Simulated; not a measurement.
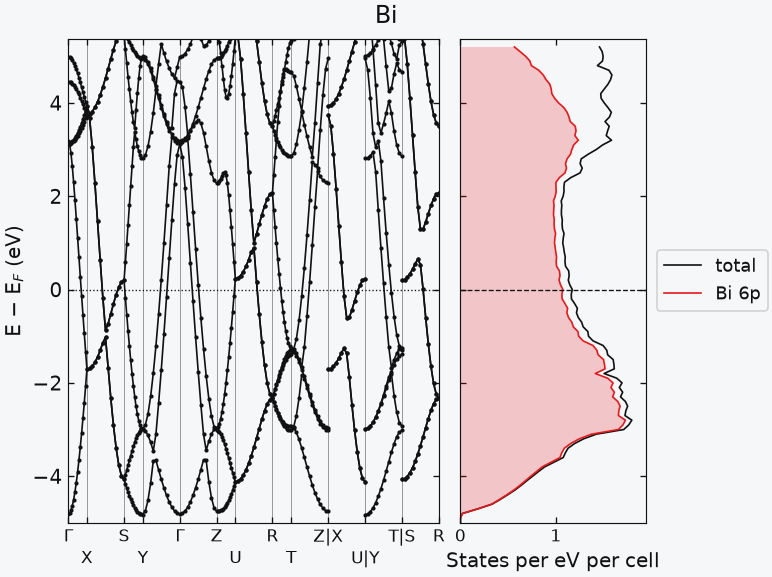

Band structure and density of states. Energies are counted from the Fermi level. The partial curves are projected on Löwdin-orthogonalised atomic shells.

System: Bi, space group Pmma, 2 atoms in the cell.

Computed with an electronic-structure code: DFT PBE, scalar-relativistic, plane waves, PAW, no spin polarisation, 10×18×16 k mesh, 420 eV cutoff.

**Metal, semiconductor or insulator?**

A metal: 4 bands cross the Fermi level along this path.

**On which lines of the path do bands cross the Fermi level?**

Bands cross the Fermi level on every line of the path.

**What is the density of states at the Fermi level?**

The density of states at the Fermi level is about 1.2 per eV and cell (mean within 0.25 eV), or 0.58 per atom.

**What carries the states at the Fermi level?**

By projected weight, the states within 0.3 eV of the Fermi level are Bi 6p almost alone.

The structure is an invented one, so it need not be a known or stable phase. Spin-orbit coupling is left out, which matters for Bi.

Timing: the PBE single point behind this (2 atoms in its input) needed 55 s of wall time on one thread of Intel Xeon 6975P-C (Granite Rapids), with a peak memory of 1.1 GiB. The host was shared, so the time is rough. The program was a development build.
